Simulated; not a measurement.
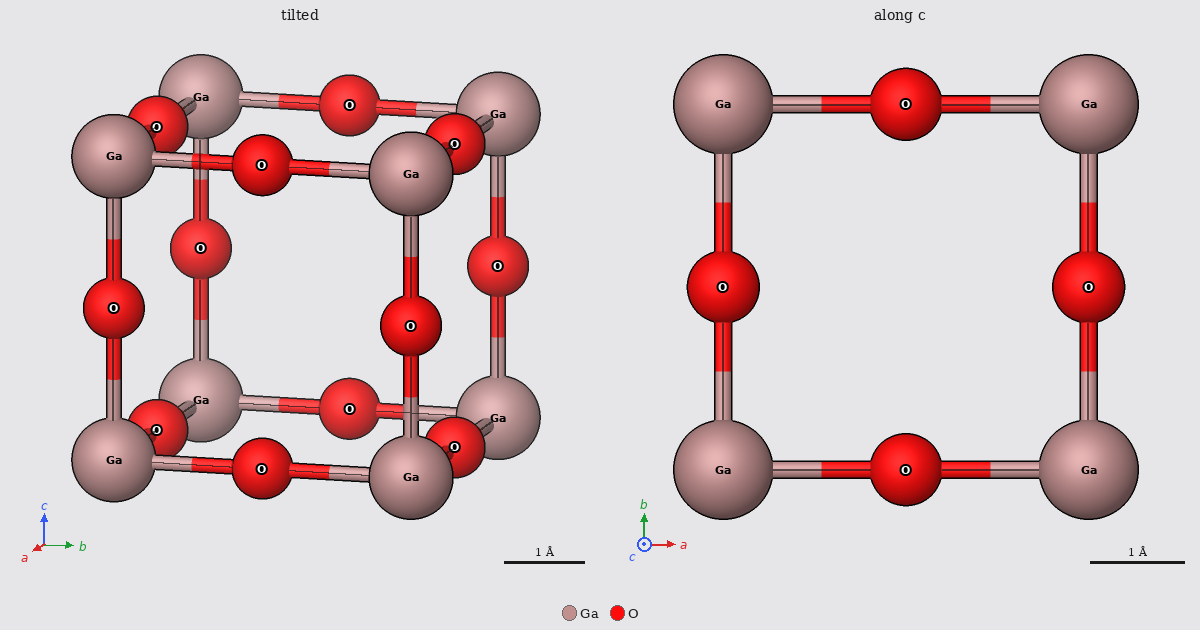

Drawn in the ball-and-stick manner and seen slightly off an axis and along the c axis. Atoms at the boundary of the conventional unit cell (the box) are drawn once for each face, edge or corner they touch. Cell: a = 3.90 Å, b = 3.90 Å, c = 3.90 Å, α = 90.00°, β = 90.00°, γ = 90.00°.

The structure comes from a structure type filled with these elements by a generator (whether the compound takes this form wasn't checked). Earlier steps of the study, as a rule a relaxation of our own, may have changed the cell and positions, so they can lie some per cent off the listed ones. It was run through an electronic-structure code as a DFT input.

Q: Give a description of the structure.

A: Formula: GaO3. It belongs to space group Pm-3m (No. 221) and has a primitive cubic lattice. Among the common structure types it is ReO₃ type. The cell has 4 atoms, namely 1 Ga, 3 O. Ga bonds to six O in an octahedral arrangement at about 1.9 Å. O bonds to two Ga in a linear arrangement at about 1.9 Å. The bonds build a three-dimensional framework.

Calculation details: DFT PBE, scalar-relativistic, plane waves, PAW; plane-wave cutoff 420 eV, a 12×12×12 grid in reciprocal space, Gaussian smearing of 0.1 eV, collinear spins.

Q: Which atoms carry magnetic moments in this run, and how do they order?

A: The state reached is ferromagnetic. Sizes: O 0.9 μB; net moment 3.0 μB in the run's cell of 4 atoms.

Q: Is the electronic structure metallic or gapped?

A: No gap: in this calculation bands cross the Fermi level.

Q: What charge does Bader's analysis assign to each element?

A: Ga +1.99 e; O -0.66 e.

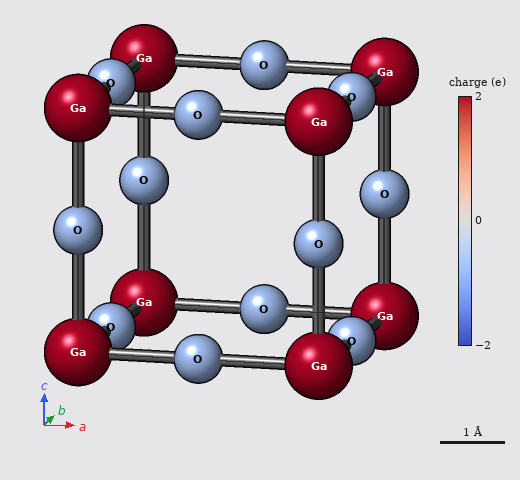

The atoms coloured by those charges. The run's cell of 4 atoms is drawn.

Q: Is this an equilibrium geometry for the method given?

A: Yes. All forces vanish to within 0.01 eV/Å. The pressure is 0.0 GPa, close to zero.

Run time: the run behind this (4 atoms in its input, 2 SCF iterations) took 1.8 min of wall time on one thread of Intel Xeon at 2.5 GHz (Skylake/Cascade Lake), with a peak memory of 0.46 GiB. Command: `dft run input.yaml --threads 1 --pin off --max-ram 2560MiB --backend cpu --events-out ev --progress --plain --runs-dir out`. The host was shared, and the program was a development build.
